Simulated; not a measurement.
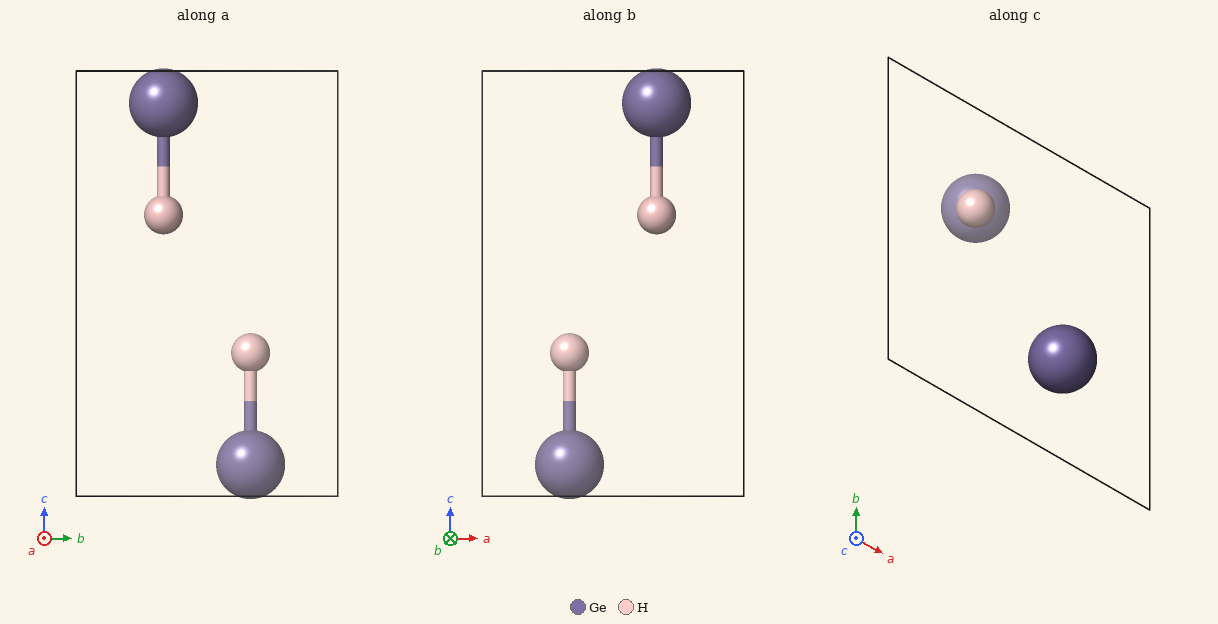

Ball-and-stick drawing of the structure, looking along the a axis, along the b axis and along the c axis. One conventional unit cell is outlined, and atoms on its boundary appear in each equivalent place.

Lattice parameters: a = 3.9479 Å, b = 3.9479 Å, c = 5.5662 Å, α = 90.000°, β = 90.000°, γ = 120.000°.

Question: Give the atomic positions as a CIF with its space group and independent sites, with free fractional coordinates to two decimals.

Answer:
```cif
data_structure
_symmetry_space_group_name_H-M 'P -3 m 1'
_symmetry_Int_Tables_number 164
_cell_length_a 3.9479
_cell_length_b 3.9479
_cell_length_c 5.5662
_cell_angle_alpha 90.000
_cell_angle_beta 90.000
_cell_angle_gamma 120.000
_cell_volume 75.13
loop_
_atom_site_label
_atom_site_type_symbol
_atom_site_symmetry_multiplicity
_atom_site_Wyckoff_symbol
_atom_site_fract_x
_atom_site_fract_y
_atom_site_fract_z
_atom_site_occupancy
Ge1 Ge 2 d 0.3333 0.6667 0.07 1
H1 H 2 d 0.3333 0.6667 0.34 1
```

The model is a generated cell, made by putting these elements into a known structure type (the compound may or may not exist in this form); its atoms and cell weren't optimised. A calculation with the program used it as input.

At this level of theory the cell isn't at rest (force components up to 1.8 eV/Å), so its distances can differ from those at equilibrium, the more so the softer the solid.

Cost: the run behind this (4 atoms in its input) needed 71 s of wall time on one thread (processor not recorded). The program was a development build.
